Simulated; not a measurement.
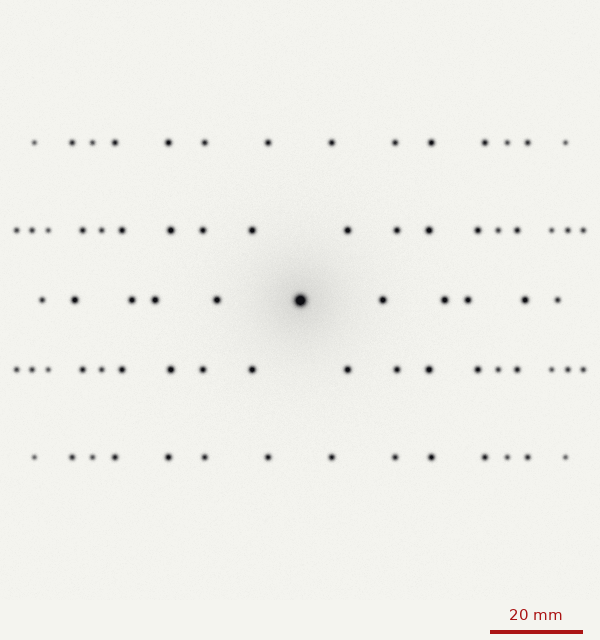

Simulated X-ray rotation photograph: Mo Kα radiation (λ = 0.7107 Å), cylindrical film of radius 57.3 mm unrolled, rotation axis vertical and normal to the beam, kinematic intensities without Lorentz or polarisation factors, the film spanning ±63° about the beam; spots down to d = 0.68 Å.

What lattice repeat along the rotation axis do the layer lines give?

The first layer line lies 15.3 mm from the equator, so tan ν = 0.267, sin ν = 0.258 and the period is λ/sin ν = 2.75 Å. Further lines follow at 34.6 mm.

The crystal is Pt, space group Im-3m (No. 229), a = 3.178 Å. Structure: coordinates from a relaxation with DFT, revPBE, plane waves (420 eV) with PAW, scalar-relativistic; the starting structure was generated, so it need not be a known form of this composition.

About which axis was it rotated?

About [111] (or an equivalent direction), whose length in the conventional cell is 5.505 Å; the I centring shortens the period to 1/2 of it.

The revPBE relaxation behind this took 6.6 s of wall time on 2 threads of Intel Xeon Platinum 8259CL (Skylake/Cascade Lake). Launch command: `dft run input.yaml --threads 2 --pin off --max-ram 5120MiB --backend cpu --events-out ev --progress --plain --runs-dir out`. The host was shared, so the time is rough. The program was a development build.
